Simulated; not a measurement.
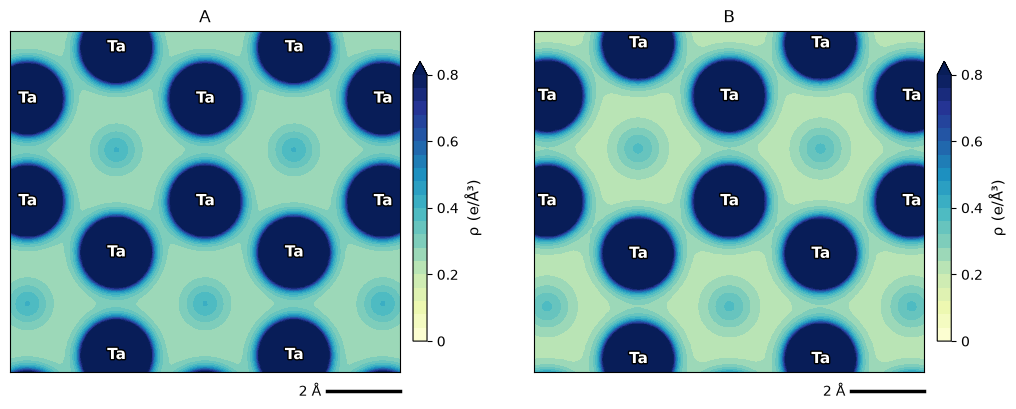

Ta. The valence charge density (pseudo) of two cells that differ in size, on the (001) plane of each (indices in the axes of the calculation cell), at one length scale and on one colour scale: B has 20.1 Å³ an atom and A 18.6.

These are results of DFT, PBE, plane waves (420 eV) with PAW, scalar-relativistic, not measurements.

Core electrons are frozen (PAW), and the valence fields are smoothed inside the atomic spheres.

The larger cell:

```
Ta
1.0
     4.99022    0.00000    0.00000
    -2.49511    4.32166    0.00000
     0.00000    0.00000    2.80177
Ta
3
Direct
  0.00000 0.00000 0.00000
  0.33333 0.66667 0.50000
  0.66667 0.33333 0.50000
```

The smaller cell: a = 4.864 Å, b = 4.864 Å, c = 2.731 Å, α = 90.00°, β = 90.00°, γ = 120.00°.

### What does the compression do to the bonding and the properties?

From the larger cell to the smaller, one Ta–Ta contact goes from 2.88 to 2.81 Å, and the density at its midpoint from 0.28 to 0.31 e/Å³.

Time and hardware: of two timed runs behind this (inputs of 3 atoms), the shorter took 15 s of wall time and the longer 17 s, on one thread of Intel Xeon Platinum 8259CL (Skylake/Cascade Lake). Among them: PBE equation of state, 17 s. The hosts were shared, and the program was a development build.
